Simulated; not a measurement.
# HfSi$_{2}$: single-point calculation (part 2 of 2)

HfSi$_{2}$ (slab, 18 atoms in the cell); DFT PBEsol, scalar-relativistic, plane waves, PAW, no spin polarisation; cutoff 420 eV, 10×5×1 k-mesh, Gaussian smearing of 0.1 eV. It belongs to a series of runs on one base structure; here: (0 0 1) slab cut from the bulk.

Geometry of the input (Å; fractional positions):
```
3.6503  0.0000  0.0000
-1.8251  7.1717  0.0000
0.0000  0.0000  24.0892
Hf 0.3953  0.7906  0.3113
Si 0.0552  0.1104  0.3113
Si 0.7502  0.5004  0.3113
Hf 0.6047  0.2094  0.3868
Si 0.9448  0.8896  0.3868
Si 0.2498  0.4996  0.3868
Hf 0.3953  0.7906  0.4623
Si 0.0552  0.1104  0.4623
Si 0.7502  0.5004  0.4623
Hf 0.6047  0.2094  0.5377
Si 0.9448  0.8896  0.5377
Si 0.2498  0.4996  0.5377
Hf 0.3953  0.7906  0.6132
Si 0.0552  0.1104  0.6132
Si 0.7502  0.5004  0.6132
Hf 0.6047  0.2094  0.6887
Si 0.9448  0.8896  0.6887
Si 0.2498  0.4996  0.6887
```

What the program printed, continued:
```
  k-point 0: bands = ["-57.5112", "-57.5112", "-56.7748", "-56.7720", "-56.6659", "-56.6658", "-26.3866", "-26.3865", "-26.0734", "-26.0734", "-26.0465", "-26.0465", "-25.6073", "-25.5726", "-25.5442", "-25.5223", "-25.5121", "-25.4994", "-25.4468", "-25.4382", "-25.4001", "-25.3985", "-25.3863", "-25.3858", "-7.5710", "-7.5664", "-7.5487", "-7.5487", "-7.5438", "-7.5438", "-7.5082", "-7.5082", "-7.4978", "-7.4978", "-7.4673", "-7.4326", "-7.4262", "-7.4226", "-7.4226", "-6.8048", "-6.8024", "-6.7938", "-6.7922", "-6.7871", "-6.7848", "-6.7793", "-6.7777", "-6.7752", "-6.7747", "-6.7744", "-6.7718", "-6.7710", "-6.7674", "-6.7005", "-6.6898", "-6.6766", "-6.6753", "-6.6753", "-6.6744", "-6.6696", "-6.6694", "-6.6672", "-6.6664", "-6.6651", "-6.6649", "-6.6513", "-6.6513", "-6.4774", "-5.3845", "-5.1351", "-4.6189", "-3.5035", "-3.4649", "-3.2251", "-2.3433", "-2.0764", "-1.3550", "-0.7399", "-0.2589", "0.4335", "0.8546", "1.6902", "2.1841", "2.2676", "2.3878", "2.5147", "2.5659", "2.5663", "2.6346", "2.8123", "2.9126", "3.0490", "3.0942", "3.4021", "3.4665", "3.5210", "3.7541", "3.8875", "4.0039", "4.6840", "4.9549", "5.0409", "5.3812", "5.5250", "5.7595", "5.8204", "5.8661", "6.1957", "6.2949", "6.4363", "6.5288", "6.5620", "6.6989", "7.0885", "7.0887", "7.1941", "7.3636", "7.5513", "7.7173", "7.7529", "7.8112", "7.8982", "7.9190"]
  k-point 1: bands = ["-57.5112", "-57.5112", "-56.7748", "-56.7720", "-56.6659", "-56.6658", "-26.3866", "-26.3865", "-26.0733", "-26.0733", "-26.0465", "-26.0465", "-25.6058", "-25.5739", "-25.5437", "-25.5225", "-25.5119", "-25.4989", "-25.4472", "-25.4394", "-25.3999", "-25.3985", "-25.3863", "-25.3858", "-7.5676", "-7.5661", "-7.5487", "-7.5487", "-7.5439", "-7.5438", "-7.5084", "-7.5082", "-7.4978", "-7.4978", "-7.4346", "-7.4325", "-7.4226", "-7.4226", "-7.3403", "-6.8038", "-6.8017", "-6.7941", "-6.7922", "-6.7875", "-6.7842", "-6.7788", "-6.7768", "-6.7752", "-6.7747", "-6.7746", "-6.7712", "-6.7711", "-6.7676", "-6.6972", "-6.6900", "-6.6760", "-6.6753", "-6.6753", "-6.6744", "-6.6695", "-6.6693", "-6.6674", "-6.6665", "-6.6651", "-6.6649", "-6.6513", "-6.6513", "-6.3713", "-5.7550", "-5.0458", "-4.9316", "-3.7833", "-3.3472", "-2.7732", "-2.2874", "-2.0140", "-1.1922", "-0.4617", "-0.2727", "0.5402", "1.0271", "1.1672", "2.0012", "2.1888", "2.2052", "2.3678", "2.5793", "2.6405", "2.7367", "2.7620", "2.8757", "2.9711", "3.1198", "3.3549", "3.4841", "3.5825", "3.6667", "3.7665", "4.2575", "4.5887", "4.8964", "4.9822", "5.2289", "5.5165", "5.6331", "5.8534", "5.8717", "6.0819", "6.3459", "6.4090", "6.5497", "6.7022", "6.9777", "7.0602", "7.2605", "7.2797", "7.3627", "7.3953", "7.4590", "7.5845", "7.8662", "8.0005", "8.0501"]
  k-point 2: bands = ["-57.5112", "-57.5112", "-56.7748", "-56.7721", "-56.6659", "-56.6659", "-26.3867", "-26.3866", "-26.0731", "-26.0731", "-26.0465", "-26.0465", "-25.6034", "-25.5761", "-25.5426", "-25.5228", "-25.5117", "-25.4986", "-25.4477", "-25.4412", "-25.3995", "-25.3986", "-25.3863", "-25.3858", "-7.5660", "-7.5658", "-7.5487", "-7.5487", "-7.5439", "-7.5439", "-7.5084", "-7.5083", "-7.4978", "-7.4978", "-7.4328", "-7.4325", "-7.4226", "-7.4226", "-7.0026", "-6.8025", "-6.7980", "-6.7941", "-6.7917", "-6.7879", "-6.7834", "-6.7771", "-6.7760", "-6.7752", "-6.7751", "-6.7745", "-6.7711", "-6.7703", "-6.7681", "-6.6948", "-6.6923", "-6.6753", "-6.6753", "-6.6753", "-6.6744", "-6.6695", "-6.6691", "-6.6677", "-6.6665", "-6.6651", "-6.6649", "-6.6513", "-6.6513", "-6.3856", "-6.0559", "-5.5141", "-4.7683", "-4.2603", "-3.1127", "-2.6752", "-1.9622", "-1.5838", "-1.1050", "-0.1277", "0.1043", "0.4914", "0.8065", "1.0959", "1.5772", "1.6684", "2.1068", "2.1250", "2.5061", "2.7019", "2.7088", "2.7902", "2.7945", "2.8821", "3.1954", "3.2128", "3.3846", "3.7451", "4.0284", "4.0704", "4.0957", "4.4445", "4.7348", "4.8696", "5.0998", "5.1939", "5.7422", "5.8907", "5.9748", "6.0540", "6.2684", "6.3164", "6.5022", "6.6546", "6.8159", "6.8373", "7.1875", "7.2385", "7.3295", "7.5631", "7.7946", "7.9936", "8.0113", "8.1917", "8.3000"]
  k-point 25: bands = ["-57.5084", "-57.5084", "-56.7716", "-56.7689", "-56.6627", "-56.6627", "-26.3745", "-26.3745", "-26.1602", "-26.1602", "-26.0591", "-26.0591", "-25.6617", "-25.6445", "-25.5842", "-25.5545", "-25.5259", "-25.5209", "-25.5197", "-25.4841", "-25.4319", "-25.4248", "-25.3840", "-25.3829", "-7.5580", "-7.5580", "-7.5578", "-7.5578", "-7.5414", "-7.5414", "-7.5033", "-7.5033", "-7.5020", "-7.5020", "-7.4333", "-7.4333", "-7.4200", "-7.4200", "-6.8054", "-6.7992", "-6.7881", "-6.7867", "-6.7851", "-6.7834", "-6.7817", "-6.7803", "-6.7791", "-6.7755", "-6.7754", "-6.7714", "-6.7678", "-6.7674", "-6.6893", "-6.6885", "-6.6764", "-6.6744", "-6.6743", "-6.6740", "-6.6691", "-6.6687", "-6.6666", "-6.6663", "-6.6623", "-6.6621", "-6.6526", "-6.6526", "-5.3681", "-4.6839", "-4.2476", "-4.0934", "-3.7996", "-3.3849", "-3.3237", "-2.7136", "-2.3288", "-2.1069", "-1.2368", "-1.0730", "-0.2940", "-0.2223", "-0.1930", "-0.1489", "0.7703", "0.8617", "1.2459", "1.3251", "1.6044", "1.6711", "1.8992", "2.0488", "2.3032", "2.3716", "2.4901", "2.7046", "2.9035", "2.9752", "3.1799", "3.3482", "3.4321", "3.6689", "3.8534", "4.2043", "4.6545", "5.2601", "5.6524", "5.9245", "6.2275", "6.3482", "6.5461", "6.8355", "7.1035", "7.1687", "7.2470", "7.5858", "7.7210", "7.8046", "7.9795", "8.1262", "8.3297", "8.4077", "8.4337", "8.5215", "8.6520"]
```

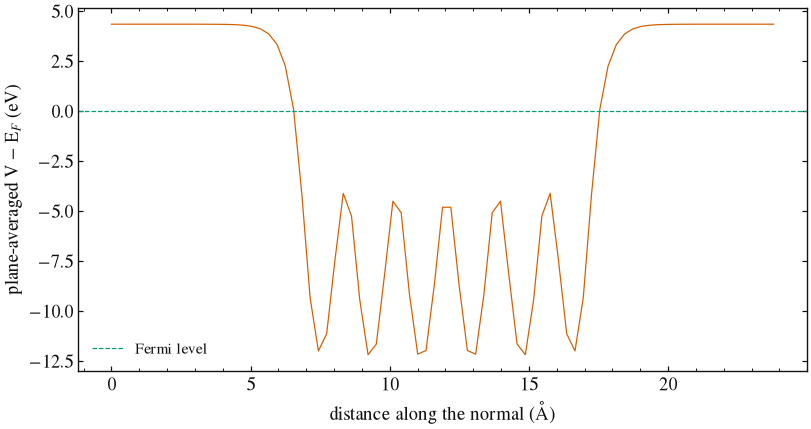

**Figure 1.** Plane average of the electrostatic potential energy of an electron across the cell, from the Fermi level. The vacuum level lies 4.34 eV above the Fermi level.

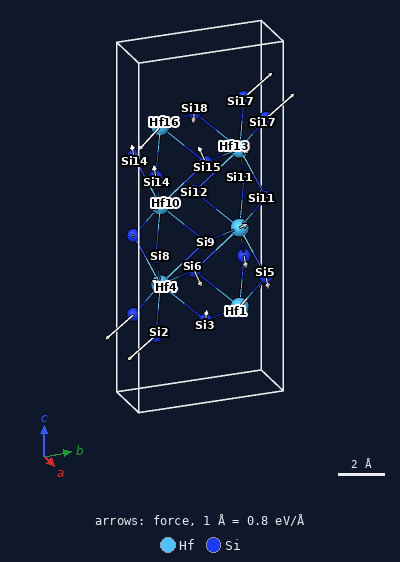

**Figure 2.** Forces on the atoms as white arrows (ball-and-stick view of the cell of the calculation, with the vacuum cut short, seen slightly off an axis; atoms are numbered from 1 in the order of the input); the smallest are left out. The largest act on Si2, Si17 (1.41 eV/Å); Hf1, Hf16 (1.19 eV/Å); Si6, Si15 (0.73 eV/Å); Si5, Si14 (0.52 eV/Å), among others. The geometry is not a stationary point of this energy.

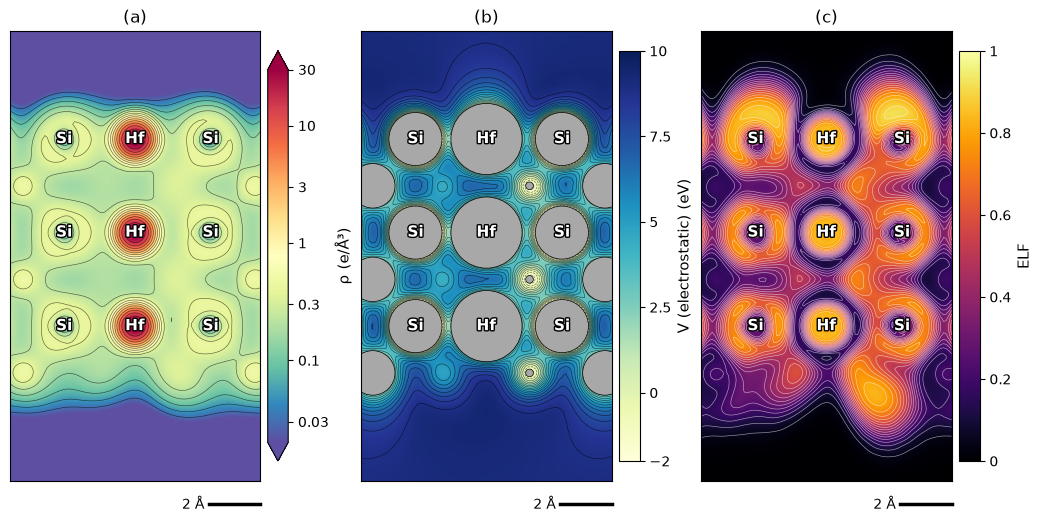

**Figure 3.** (a) valence charge density (pseudo); (b) electrostatic potential energy of an electron; (c) ELF on the (110) plane of the calculation cell, a cut from vacuum to vacuum. Grey discs, where drawn, cover atomic cores. Atoms in the plane: Hf and Si. Hf–Si (2.77 Å): ρ is about 0.3 e/Å³ halfway; the ELF is about 0.35 at the midpoint (a polar contact without a shared pair, in a metal). Hf–Si (2.93 Å): ρ at the midpoint is about 0.23 e/Å³; the ELF is about 0.25 at the midpoint (a polar contact without a shared pair, in a metal). The density dies away to nearly zero in the vacuum. The strong features right at Hf lie inside the PAW spheres (semicore, d or f shells) and say nothing about bonding. In a PAW calculation such maps are meaningful between the atoms, not at the nuclei.

Summary:

```tsv
quantity	value
outcome	converged
electrons treated	204
free energy	−101051.8952 eV
work function, top face	4.34 eV
work function, bottom face	4.34 eV
Fermi energy	4.691 eV
gap on the k-point mesh	none (metallic)
work function (upper face)	4.34 eV
largest force (length of the vector)	1.407 eV/Å
wall time	90 s (CPU time 6 min)
peak memory	2.6 GiB
```

Notes:

Warnings of the run: the k-point mesh lowers the symmetry that the run can use; the exchange-correlation potential is rough where the density is thin. Spin–orbit coupling is left out, which matters for Hf.
